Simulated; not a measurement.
```cif
data_structure
_symmetry_space_group_name_H-M 'P 1'
_symmetry_Int_Tables_number 1
_cell_length_a 5.2646
_cell_length_b 5.2646
_cell_length_c 5.2646
_cell_angle_alpha 90.000
_cell_angle_beta 90.000
_cell_angle_gamma 90.000
_cell_volume 145.91
loop_
_atom_site_label
_atom_site_type_symbol
_atom_site_fract_x
_atom_site_fract_y
_atom_site_fract_z
_atom_site_occupancy
Pb1 Pb 0.00000 0.00000 0.00000 1
Pb2 Pb 0.50000 0.50000 0.00000 1
Pb3 Pb 0.50000 0.00000 0.50000 1
Pb4 Pb 0.00000 0.50000 0.50000 1
O1 O 0.50000 0.00000 0.00000 1
O2 O 0.00000 0.50000 0.00000 1
O3 O 0.00000 0.00000 0.50000 1
O4 O 0.50000 0.50000 0.50000 1
```

Space group Fm-3m.

The calculation used an electronic-structure code, DFT, PBE, PAW with the program's default frozen-core files, scalar-relativistic.

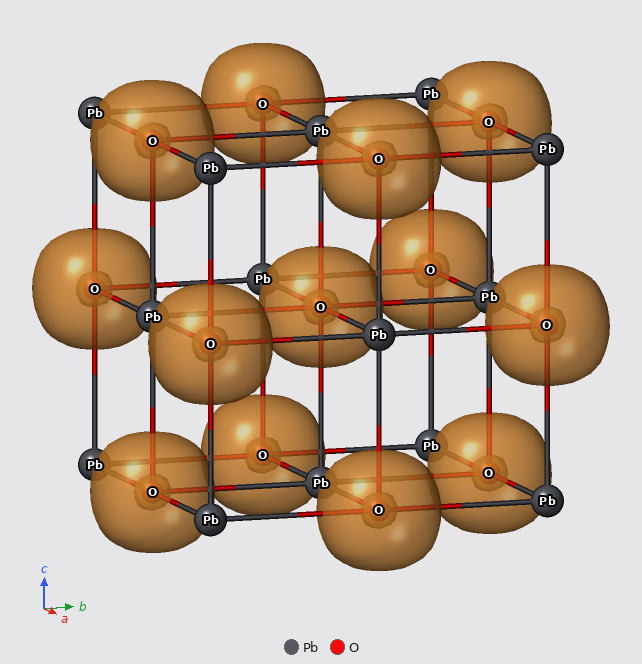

PbO. Isosurface of the ELF at 0.6 (orange), seen slightly off an axis. Only the valence region is drawn (cores and ρ < 0.01 e/Å³ removed). Sticks mark near contacts.

Where are the electrons localised?

Answer. The ELF exceeds this value in four regions wrapped around O (the valence shell of each), counted in one cell of 8 atoms. Regions shared between cells count once. Profiles from the grid: Pb–O (2.63 Å): the ELF is about 0.15 at the midpoint (no shared electron pair shows on this line).

The run behind this (2 atoms in its input) took 12 s of wall time on one thread of Arm Neoverse V1, with a peak memory of 0.38 GiB. Launch command: `dft run input.yaml --threads 1 --pin off --max-ram 2048MiB --backend cpu --events-out ev --progress --plain --runs-dir out`. The host was shared, and the program was a development build.
